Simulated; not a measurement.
The input:

```
crystal:
  lattice:
    - [3.86510527, 0.0, 0.0]
    - [0.0, 3.86510527, 0.0]
    - [0.0, 0.0, 3.86510527]
  atoms:
    - { symbol: Ca, position: [0.0, 0.0, 0.0] }
    - { symbol: Co, position: [0.5, 0.5, 0.5] }
    - { symbol: O, position: [0.0, 0.5, 0.5] }
    - { symbol: O, position: [0.5, 0.0, 0.5] }
    - { symbol: O, position: [0.5, 0.5, 0.0] }
  symmetry: { tolerance: 0.0003 }
kpoints:
  mp_grid: { grid: [9, 9, 9], shift: [0, 0, 0] }
  band_path:
    path:
      - [0.0, 0.0, 0.0]
      - [0.0, 0.5, 0.0]
      - [0.5, 0.5, 0.0]
      - [0.0, 0.0, 0.0]
      - [0.5, 0.5, 0.5]
      - [0.0, 0.5, 0.0]
      - [0.5, 0.5, 0.5]
      - [0.5, 0.5, 0.0]
    npoints: 8
magnetization:
  spin_polarized: false
scf:
  occupations: { method: fermi_dirac }
  lower_state_search: "off"
  max_iter: 200
hamiltonian:
  pseudopotentials: { kind: paw }
  xc: r2scan
basis:
  ecutwfc: 500
  fft_grid_basis: typed
output:
  forces: true
  stress: true
  eigenvalues: true
  bader: true
  populations: true
  elf: true
  write_potential: true
  volumetric_format: npy
  dos:
    e_range: [-12, 8]
    de: 0.05
    projected: { site_lists: { Ca: [Ca], Co: [Co], O: [O] } }
checkpoint:
  read: saved_state
```

What Bader charges does it give?

The Bader charges are Ca +1.66 e, Co +1.61 e and O −1.09 e. Summed over the cell, Ca gives up most (1.7 e) and O takes most (3.3 e).

The structure was built from a prototype or by substitution, so it need not be a known phase. The cell is at −20 GPa in this functional.

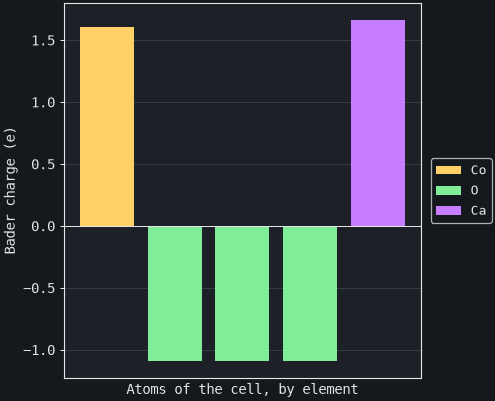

Bader charges of the atoms (positive: electrons lost).

Run time: the run behind this (5 atoms in its input) took 27 s (wall time) on one thread (processor not recorded). The program was a development build.
